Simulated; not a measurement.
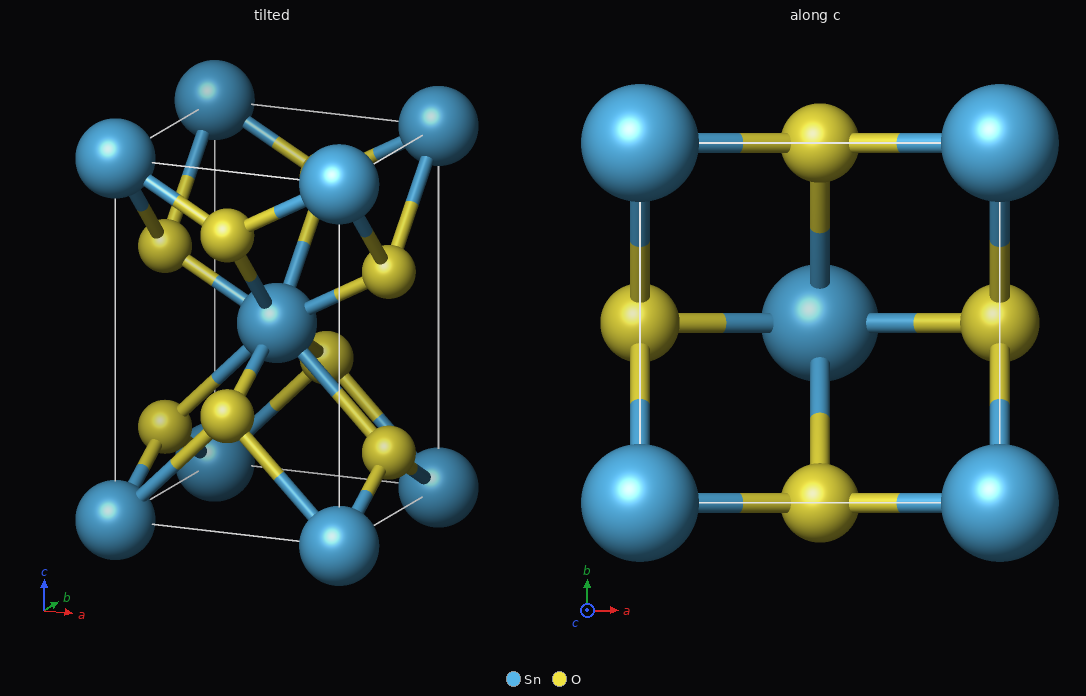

Crystal structure, ball-and-stick style, seen slightly off an axis and along the c axis. The frame is the conventional unit cell; atoms at its boundary are shown with their periodic copies.

SnO$_{2}$, space group P4_2/nmc (No. 137), a = 3.549 Å, b = 3.549 Å, c = 5.429 Å, α = 90.00°, β = 90.00°, γ = 90.00°. The structure was taken from a structure type filled with these elements by a generator (whether the compound takes this form wasn't checked). Earlier steps of the study may have refined or changed the cell and positions. It was run through an electronic-structure code as a DFT input.

This one geometry was computed with an electronic-structure code (DFT, plane waves, PAW) at five levels of theory: PBE with spin-orbit coupling, HSE06, r2SCAN, PBE and PBE0. It was relaxed beforehand with r2SCAN.

Which level gives the highest pressure at this volume, and what does that say about its equilibrium volume?

Answer. Highest: PBE with spin-orbit coupling (8.2 GPa) and PBE (8.3 GPa), which points to the largest equilibrium volume. Lowest, with the smallest volume: HSE06 (-2.1 GPa) and PBE0 (-2.2 GPa). Levels within 0.5 GPa of each other can't be told apart.

How does the band gap change with the level of theory?

Answer. PBE: a gap of 1.13 eV, indirect; PBE with spin-orbit coupling: a gap of 1.13 eV, indirect; r2SCAN: a gap of 1.70 eV, indirect; HSE06: a gap of 2.62 eV, indirect; PBE0: a gap of 3.32 eV, indirect.

Collect the results in a table.

Answer.
| level | cutoff (eV) | k-mesh of the run's cell | gap (eV) | pressure (GPa) |
| --- | --- | --- | --- | --- |
| PBE with spin-orbit coupling | 420 | 8×8×6 | 1.13 | 8.2 |
| HSE06 | 420 | 4×4×4 | 2.62 | -2.1 |
| r2SCAN | 500 | 8×8×6 | 1.70 | 0.0 |
| PBE | 420 | 8×8×6 | 1.13 | 8.3 |
| PBE0 | 420 | 4×4×4 | 3.32 | -2.2 |

Gaps are taken on the k-mesh, the band path or extra points of each run.

Timing: 5 timed runs behind this (inputs of 6 atoms) needed 4.4 to 23 s of wall time each (median 5.9 s), on 2 threads of AMD EPYC 7R13 (Zen 3), plus one NVIDIA H100 GPU for 3 of the runs. Among them: PBE band structure, 4.4 s on 2 threads; r2SCAN single point, 5.9 s on 2 threads; HSE06 single point, 22 s on one NVIDIA H100 GPU, with 2 threads; PBE0 single point, 23 s on one NVIDIA H100 GPU, with 2 threads. Each time covers all that its run computed. The hosts were shared, and the program was a development build.
